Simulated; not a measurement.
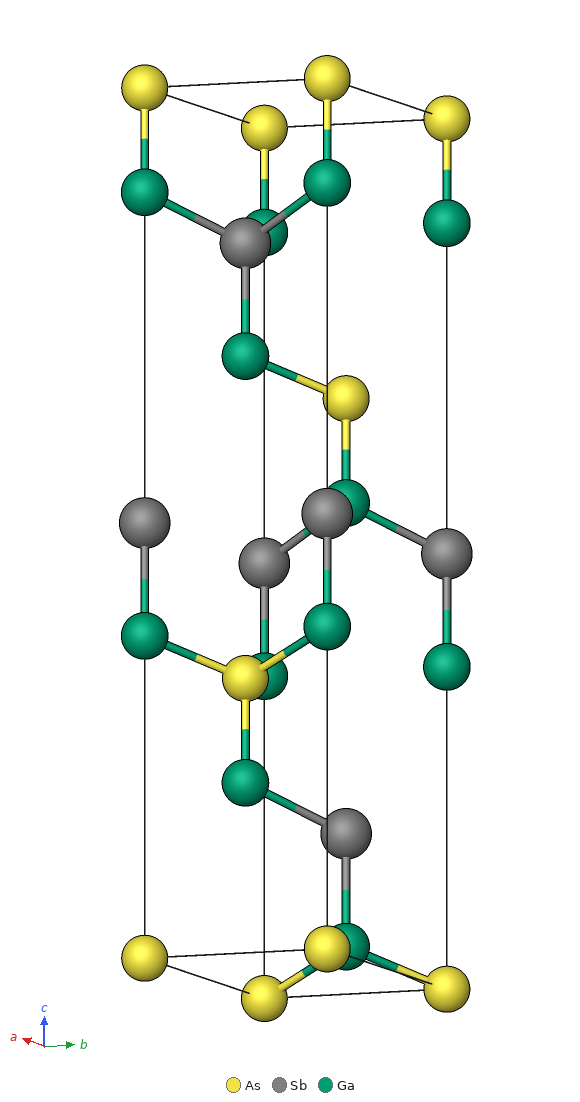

Drawn in the ball-and-stick manner and seen from a general direction. One conventional unit cell is outlined, and atoms on its boundary appear in each equivalent place.

Ga2SbAs, space group R3m (No. 160), a = 4.18 Å, b = 4.18 Å, c = 20.46 Å, α = 90.00°, β = 90.00°, γ = 120.00°.

Theory: difference of finished runs, DFT, PBE with spin-orbit coupling, plane waves, PAW. Numerical settings: cutoff 420 eV.

### What does the calculation say: metal or gapped?

A semiconductor at this level, with a gap of 0.06 eV.

Provenance: a structure type filled with these elements by a generator (whether the compound takes this form wasn't checked). Earlier steps of the study may have refined or changed the cell and positions. The program was used for an electronic-structure calculation on it.
